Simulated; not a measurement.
**Two runs on PtS₂**

System: PtS₂ (R-3m, 3 atoms in the cell).
Method of run 1: DFT, PBE, plane waves, PAW, no spin polarisation.

The structure was built on a prototype by a generator. The geometry comes from this level: r2scan-rvv10 (a point of a series of strains). Text and figures count atoms from 1; the logs count them from 0 in places.

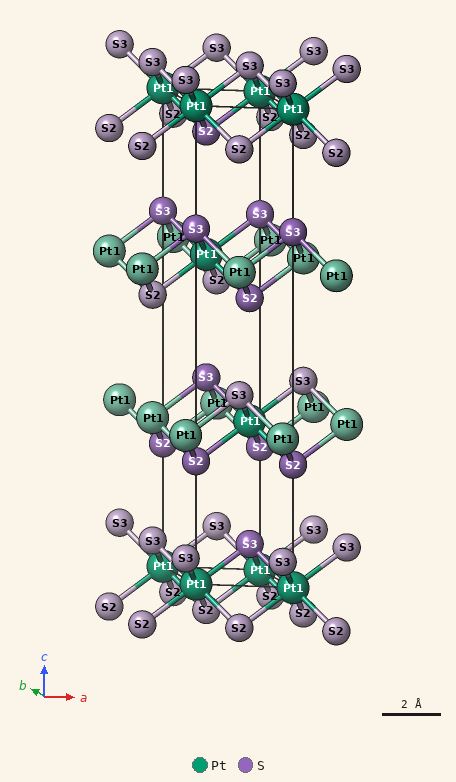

Figure 1. The structure as given in the input (ball-and-stick view of the cell 3 times as large as that of the calculation, set on its symmetry axes, seen slightly off an axis; neighbours outside the cell are drawn fainter; atoms are numbered from 1 in the order of the input). Near neighbours in the crystal (not all of them lie inside the picture): Pt has 6 S at 2.37 Å; S has 3 Pt at 2.37 Å.

**The input, run 1**
```yaml
crystal:
  lattice:
    - [1.717508722, 0.991604123, 5.6575555288]
    - [-1.717508722, 0.991604123, 5.6575555288]
    - [0.0, -1.983208246, 5.6575555288]
  atoms:
    - { symbol: Pt, position: [0.0, 0.0, 0.0] }
    - { symbol: S, position: [0.2569923297, 0.2569923297, 0.2569923297] }
    - { symbol: S, position: [0.7430076703, 0.7430076703, 0.7430076703] }
kpoints:
  mp_grid: { grid: [8, 8, 8] }
  band_path:
    path:
      - [0.0, 0.0, 0.0]
      - [0.5, 0.5, 0.5]
      - [0.8106532132, 0.1893467868, 0.5]
      - [0.5, -0.1893467868, 0.1893467868]
      - [0.5, 0.0, 0.0]
      - [0.3446733934, -0.3446733934, 0.0]
      - [0.6553266066, 0.0, 0.3446733934]
      - [0.5, 0.0, 0.5]
      - [0.25, 0.25, -0.5]
      - [0.260417, 0.260417, 0.442708]
      - [0.0, 0.242188, -0.242188]
    npoints: 1
hamiltonian:
  xc: pbe
scf:
  occupations: { method: fermi_dirac, width: 0.02 }
  n_extra_bands: 4
output:
  forces: true
  stress: true
  eigenvalues: true
```

Command:
```bash
dft run input.yaml --threads 4 --pin off --max-ram 3686MiB --backend cpu --events-out ev --progress --plain --runs-dir out
```

Hardware: 4 threads of an x86-64 CPU, shared host.

**Output, shortened to warnings, some set-up lines, iterations and results (run 1)**
```
Basis set: ecut = 420 eV, 1105 PW (Γ), FFT grids on a1−a3, a2−a3, a3, exchange–correlation on 48×48×90 points (8 copies of the dense FFT grid, shifted against one another)
Symmetry: 12 space group operations
k-points: 65 of 512
Initial density: superposition of atomic densities (neutral atoms: chi_scale 0, normalization atom), corrected by the library's trained network
[...]
SCF iter   1: F=—  HF=-14328.090364 eV  |F-HF|=—  |Δ(HF+E_count)|=         —  Δρ=2.66e-3  dr2=3.23e-3  ethr=1.77e-3  ⟨swp⟩=6.0  Hψ=6637  notcnv=0
SCF iter   2: F=—  HF=-14328.091140 eV  |F-HF|=—  |Δ(HF+E_count)|=   7.76e-4  Δρ=1.94e-3  dr2=2.31e-3  ethr=1.08e-5  ⟨swp⟩=2.1  Hψ=2725  notcnv=0
SCF iter   3: F=—  HF=-14328.091045 eV  |F-HF|=—  |Δ(HF+E_count)|=   9.47e-5  Δρ=1.07e-3  dr2=7.18e-4  ethr=7.70e-6  ⟨swp⟩=2.0  Hψ=1920  notcnv=0
SCF iter   4: F=—  HF=-14328.091113 eV  |F-HF|=—  |Δ(HF+E_count)|=   6.73e-5  Δρ=4.99e-4  dr2=1.02e-4  ethr=2.39e-6  ⟨swp⟩=1.6  Hψ=1524  notcnv=0
SCF iter   5: F=—  HF=-14328.091168 eV  |F-HF|=—  |Δ(HF+E_count)|=   5.53e-5  Δρ=1.34e-4  dr2=4.55e-6  ethr=3.41e-7  ⟨swp⟩=2.2  Hψ=1652  notcnv=0
SCF iter   6: F=—  HF=-14328.091159 eV  |F-HF|=—  |Δ(HF+E_count)|=   9.26e-6  Δρ=2.66e-5  dr2=1.78e-7  ethr=1.52e-8  ⟨swp⟩=2.0  Hψ=1815  notcnv=0
SCF iter   7: F=-14328.091159 eV  HF=-14328.091159 eV  |F-HF|=4.12e-9  |Δ(HF+E_count)|=   3.83e-7  Δρ=2.48e-6  dr2=2.18e-9  ethr=3.33e-10  ⟨swp⟩=6.0  Hψ=5711  notcnv=0
SCF 1 converged in 7 iterations: F = -14328.091159 eV  dr2 = 2.18e-9
NSCF: frozen V_eff on 11 k-points
SCF converged after 7 iterations
Free energy (F): -14328.091159 eV
Harris-Foulkes:  -14328.091159 eV  (|F-HF|=4.12e-9)
Internal energy: -14328.091159 eV  (E = F + TS)
E sigma→0 (E₀):  -14328.091159 eV
Fermi energy:    10.188992 eV
--- Per-component energies (eV) ---
  E_band       = -342.240864
  E_kinetic    = 852.885273
  E_local      = -3465.703459  (includes V_loc(G=0)·N_el)
  E_nonlocal   = 255.390064
  E_hartree    = 1396.037332
  E_xc         = -456.902356
  E_vxc        = -478.953606  (∫ρ·V_xc dr)
  E_paw        = -10654.085554  (= ΣΔE_a)
  E_vpaw       = -297.931824  (= ΣTr[D̂ρ^β])
  E_aug_tail   = 0.000191  (compensation charges beyond the density's cutoff)
  E_ewald      = -2255.712651
  E_smearing   = -0.000000  (= −TS)
  E_closure    = 0.000000  (closes the sum)
  Σ components = -14328.091159   (vs F -14328.091159, Δ=0.00e0)
--- Forces (eV/Å), atoms counted from 1 ---
  atom   1  Pt     0.00000000     0.00000000     0.00000000
  atom   2  S     -0.00000000     0.00000000    -0.09444817
  atom   3  S     -0.00000000    -0.00000000     0.09444817
  max |Σ_I F_I| component: 1.39e-17 eV/Å
--- Stress (GPa, compression-positive) ---
       10.058788       0.000000       0.000000
        0.000000      10.058788       0.000000
        0.000000       0.000000       2.885973
  P = ⅓ Tr σ = 7.6678 GPa (76.678 kbar)
```

The input of run 2 differs as follows (lines with − go, lines with + come):
```diff
-  xc: pbe
+  xc: r2scan
-  occupations: { method: fermi_dirac, width: 0.02 }
+  occupations: { method: fixed }
```

Predict how the results change.

The total energies belong to different methods, so their difference says nothing on which is more stable or more accurate. The gap on the mesh goes from 1.04 to 1.21 eV. The pressure goes from 7.67 to 5.37 GPa. The largest force goes from 0.094 to 0.042 eV/Å. The functional changes from PBE to r2SCAN. The number of SCF iterations is the same. The default cutoff goes from 420 to 500 eV with the change. The plane waves at Γ go from 1105 to 1455.

**Output, shortened to warnings, some set-up lines, iterations and results (run 2)**
```
Basis set: ecut = 500 eV, 1455 PW (Γ), FFT grids on a1−a3, a2−a3, a3, exchange–correlation on 108×108×180 points (64 copies of the dense FFT grid, shifted against one another)
Symmetry: 12 space group operations
k-points: 65 of 512
Initial density: superposition of atomic densities (neutral atoms: chi_scale 0, normalization atom), corrected by the library's trained network
[...]
SCF iter   1: F=—  HF=-14349.639177 eV  |F-HF|=—  |Δ(HF+E_count)|=         —  Δρ=8.87e-3  dr2=4.57e-2  dr2_τ=9.50e-2  ethr=1.77e-3  ⟨swp⟩=5.0  Hψ=5509  notcnv=0  defer=130
SCF iter   2: F=—  HF=-14349.690005 eV  |F-HF|=—  |Δ(HF+E_count)|=   5.08e-2  Δρ=9.29e-3  dr2=7.29e-2  dr2_τ=9.59e-3  ethr=1.52e-4  ⟨swp⟩=3.3  Hψ=2660  notcnv=0  defer=130
SCF iter   3: F=—  HF=-14349.677371 eV  |F-HF|=—  |Δ(HF+E_count)|=   1.26e-2  Δρ=3.17e-3  dr2=2.05e-3  dr2_τ=2.12e-4  ethr=1.52e-4  ⟨swp⟩=2.4  Hψ=1836  notcnv=0  defer=130
SCF iter   4: F=—  HF=-14349.678191 eV  |F-HF|=—  |Δ(HF+E_count)|=   8.20e-4  Δρ=6.81e-4  dr2=4.58e-4  dr2_τ=2.15e-5  ethr=6.82e-6  ⟨swp⟩=2.2  Hψ=2078  notcnv=0  defer=130
SCF iter   5: F=—  HF=-14349.678091 eV  |F-HF|=—  |Δ(HF+E_count)|=   9.98e-5  Δρ=1.28e-4  dr2=4.80e-6  dr2_τ=8.75e-7  ethr=1.53e-6  ⟨swp⟩=2.0  Hψ=1821  notcnv=0  defer=130
SCF iter   6: F=—  HF=-14349.678083 eV  |F-HF|=—  |Δ(HF+E_count)|=   8.02e-6  Δρ=3.86e-5  dr2=3.95e-7  dr2_τ=3.08e-8  ethr=1.60e-8  ⟨swp⟩=2.4  Hψ=2051  notcnv=0  defer=1
SCF iter   7: F=-14349.678083 eV  HF=-14349.678083 eV  |F-HF|=1.20e-10  |Δ(HF+E_count)|=   2.50e-7  Δρ=4.51e-6  dr2=6.40e-9  dr2_τ=3.69e-9  ethr=3.33e-10  ⟨swp⟩=7.3  Hψ=6751  …
SCF 1 converged in 7 iterations: F = -14349.678083 eV  dr2 = 6.40e-9
NSCF: frozen V_eff on 11 k-points
SCF converged after 7 iterations
Free energy (F): -14349.678083 eV
Harris-Foulkes:  -14349.678083 eV  (|F-HF|=1.20e-10)
Internal energy: -14349.678083 eV  (E = F + TS)
E sigma→0 (E₀):  -14349.678083 eV
Fermi energy:    9.386773 eV
--- Per-component energies (eV) ---
  E_band       = -367.875699
  E_kinetic    = 851.869609
  E_local      = -3467.320390  (includes V_loc(G=0)·N_el)
  E_nonlocal   = 256.858930
  E_hartree    = 1397.414025
  E_xc         = -434.235182
  E_vxc        = -527.598565  (∫ρ·V_xc dr)
  E_paw        = -10698.101549  (= ΣΔE_a)
  E_vpaw       = -307.034226  (= ΣTr[D̂ρ^β])
  E_aug_tail   = 0.000151  (compensation charges beyond the density's cutoff)
  E_vtau       = 30.517117  (kinetic-family band-sum trace: ∫τ·v_τ [+ j·A + Jᵃ·Aᵃ] dr)
  E_ewald      = -2255.712651
  E_core_change = -0.451028  (= ΣΔE_core)
  E_smearing   = -0.000000  (= −TS)
  E_closure    = 0.000000  (closes the sum)
  Σ components = -14349.678083   (vs F -14349.678083, Δ=0.00e0)
--- Forces (eV/Å), atoms counted from 1 ---
  atom   1  Pt     0.00000000     0.00000000    -0.00000000
  atom   2  S     -0.00000000     0.00000000     0.04220508
  atom   3  S      0.00000000    -0.00000000    -0.04220508
  max |Σ_I F_I| component: 2.60e-18 eV/Å
--- Stress (GPa, compression-positive) ---
        7.468375       0.000000       0.000000
        0.000000       7.468375       0.000000
        0.000000       0.000000       1.170160
  P = ⅓ Tr σ = 5.3690 GPa (53.690 kbar)
```

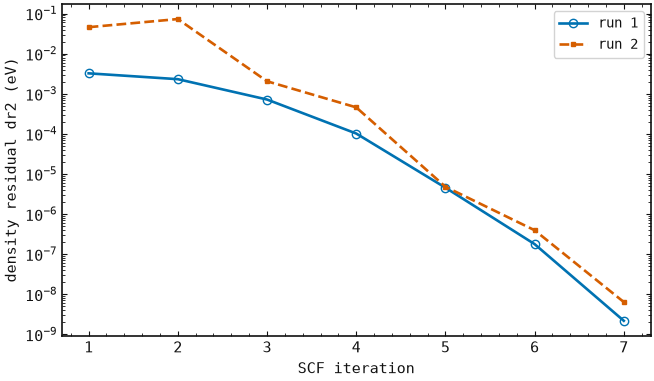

Figure 2. Convergence of the two runs: density residual dr2 against the SCF iteration. Run 1 takes 7 iterations in all, and run 2 takes 7.

**The two runs side by side**

```tsv
quantity	run 1	run 2
outcome	converged	converged
free energy per atom (eV)	−4776.0304	−4783.2260
gap on the mesh (eV)	1.04	1.21
pressure (GPa)	7.67	5.37
largest force (eV/Å)	0.094	0.042
SCF iterations	7	7
irreducible k-points	65	65
plane waves at Γ	1105	1455
wall time (shared host)	1.1 s	2.3 s
```

For both runs: Spin–orbit coupling is left out, which matters for Pt.
